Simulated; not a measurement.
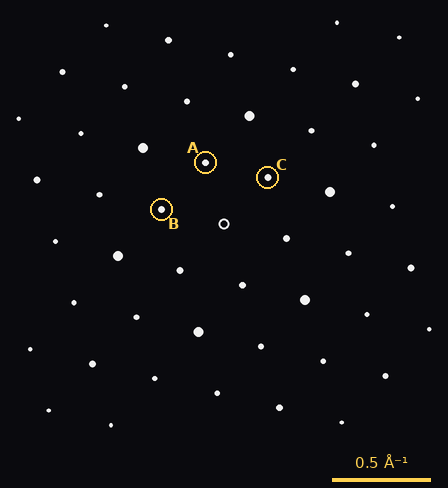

The pattern is a kinematic simulation for 300 kV electrons (no multiple scattering; isotropic B = 1 Å²). The zone axis points towards the electron source and the pattern is seen from the source side.

CuS, space group P6_3/mmc (No. 194), a = 3.53 Å, c = 5.16 Å (hexagonal axes). Structure: the geometry relaxed at fixed volume with the program, DFT PBEsol, scalar-relativistic, plane waves, PAW; the starting structure was generated, so it need not be a known form of this composition.

Spot A is indexed -1 0 0 and spot B 0 -1 0.

### Give hkl for C.

C = A − B = -1 1 0 (d = 3.057 Å).

### Which zone axis is this?

The cross product of A and B is parallel to [001]; every spot obeys hu + kv + lw = 0.

The PBEsol fixed-volume relaxation behind this (4 atoms in its input) needed 13 s of wall time on 4 threads (processor not recorded). The program was a development build.
